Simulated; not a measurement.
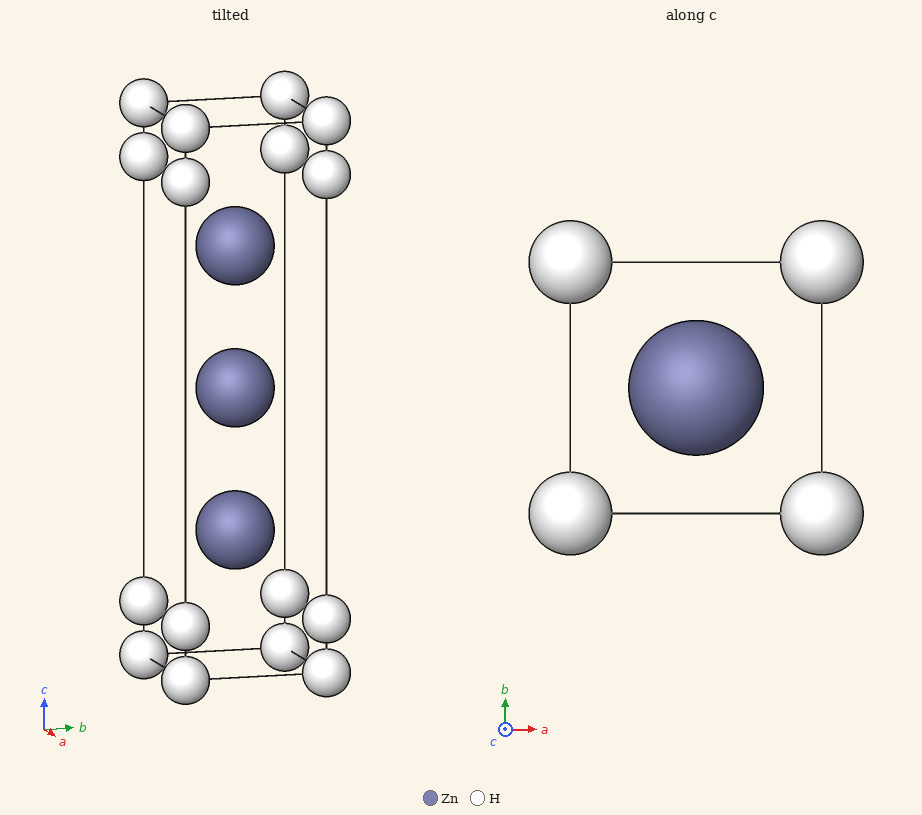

Figure: spheres-only view slightly off an axis and along the c axis. The lines enclose the conventional unit cell; boundary atoms appear with their images. Cell: a = 2.65 Å, b = 2.65 Å, c = 10.10 Å, α = 90.00°, β = 90.00°, γ = 90.00°.

The initial geometry was a random cell made by a generator, so it need not be a real form of the compound. Earlier steps of the study, as a rule a relaxation of our own, may have changed the cell and positions, so they can lie some per cent off the listed ones. A calculation with the program used it as input.

**What is this?**

The material is ZnH. It belongs to space group P4/mmm (No. 123) and has a primitive tetragonal lattice. It has 6 atoms to the cell (3 Zn, 3 H).

Run with DFT PBE, scalar-relativistic, plane waves, PAW and these settings: plane-wave cutoff 420 eV, the zone sampled with 14×14×4 points, Gaussian smearing of 0.1 eV, no spin polarisation.

**Predict the gap.**

No gap: in this calculation bands cross the Fermi level.

**How charged are the atoms, by the Bader scheme?**

Zn +0.01 to +0.17 e; H -0.19 to +0.03 e.

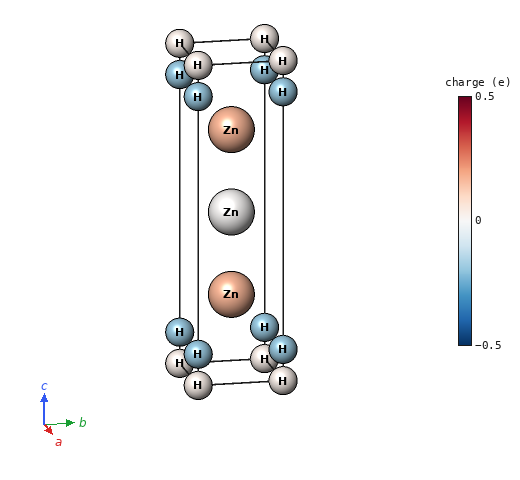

The atoms coloured by those charges. The run's cell of 6 atoms is drawn.

**Does the calculation find this structure at rest?**

Yes. All forces vanish to within 0.01 eV/Å. The pressure is 0.0 GPa, close to zero.

The PBE single point behind this (6 atoms in its input) took 39 s of wall time on one thread of AMD EPYC 9R45 (Zen 5), with a peak memory of 0.53 GiB. Command: `dft run input.yaml --threads 1 --pin off --max-ram 2560MiB --backend cpu --events-out ev --progress --plain --runs-dir out`. The host was shared, so the time is rough. The program was a development build.
